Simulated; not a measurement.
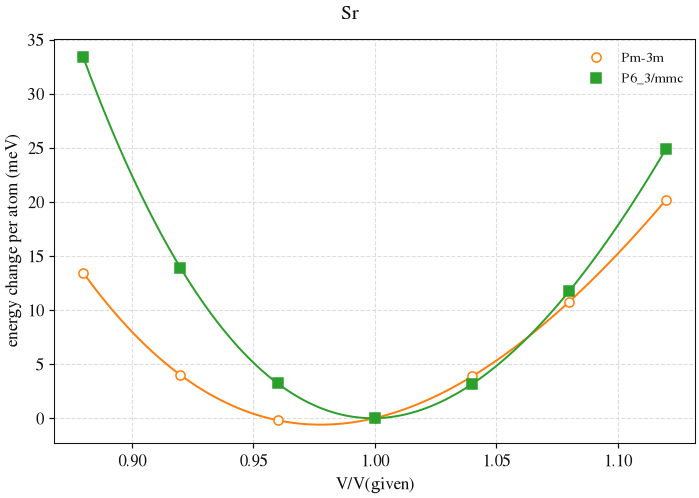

**Figure.** Energy change per atom against V/V(given), with one curve for each structure, for Sr. Each energy curve has its own zero, so the curves don't rank the structures.

Settings that differ: Pm-3m: k mesh 9×9×9; P6_3/mmc: k mesh 10×10×5; V(given) differs: Pm-3m 58.09 Å³/atom, P6_3/mmc 55.30 Å³/atom.

The fitted equilibrium volumes, smallest first, are P6_3/mmc 55.25, Pm-3m 56.80 Å³/atom. The fitted bulk moduli, smallest first, are Pm-3m 6.8, P6_3/mmc 11.5 GPa.

Method: plane-wave DFT, scalar-relativistic PAW made under PBE with cores redone for the functional, no dispersion; the given relaxed cell is scaled uniformly, energy at zero smearing counts from the unscaled cell, pressure at the given Fermi-Dirac smearing is positive in compression. Level: PBE, no spin polarisation.

wave cutoff 420 eV; smearing width 0.1 eV.

Time and hardware: 14 timed runs behind this (PBE equation of state) needed 1.2 to 9.5 s of wall time each (median 3.9 s), on one thread of Intel Xeon Platinum 8259CL (Skylake/Cascade Lake). The hosts were shared, and the program was a development build.
